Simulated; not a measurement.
System: HfGa₂.

Method: a formula put on the sites of a structure type, uncorrected energy per atom over the elements' standard states (H N O F Cl as gases), plane-wave PAW DFT, cell and atoms relaxed at 0 K and 0 GPa, spin start parallel or as listed, metals to 4 meV/atom. Level: PBE, no spin polarisation.

```csv
setting,value
wave cutoff,420 eV
```

The names give the starting types; a cell can relax into another structure.

Predict the formation energy of each starting structure type. The cases: AlB2 type; cadmium chloride type; 3R molybdenite type.

The lowest is AlB2 type, at −0.296 eV/atom; the next, cadmium chloride type, is 0.099 eV/atom higher.

| starting structure type | formation energy (eV/atom) | volume per atom (Å³) | final space group number |
| --- | --- | --- | --- |
| AlB2 type | −0.296 | 17.64 | 191 |
| cadmium chloride type | −0.197 | 18.72 | 166 |
| 3R molybdenite type | −0.160 | 18.93 | 160 |

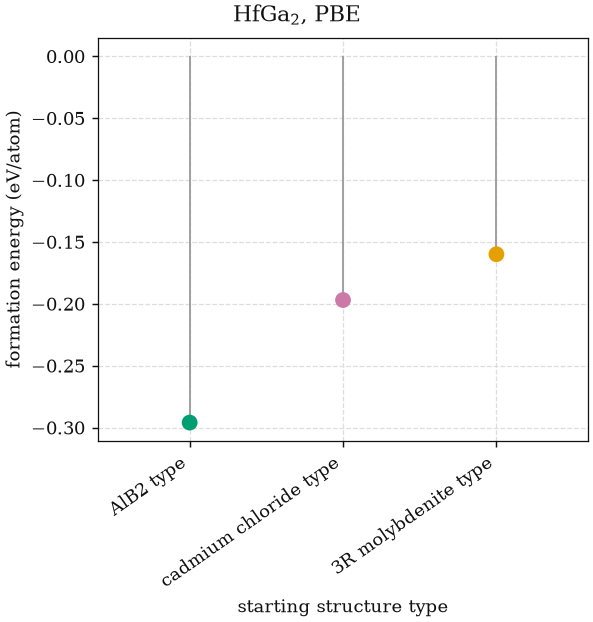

Timing: 3 timed runs behind this (PBE cell relaxation; inputs of 3 atoms) took 47 s to 7 min of wall time each, on one thread (processor not recorded). The program was a development build.
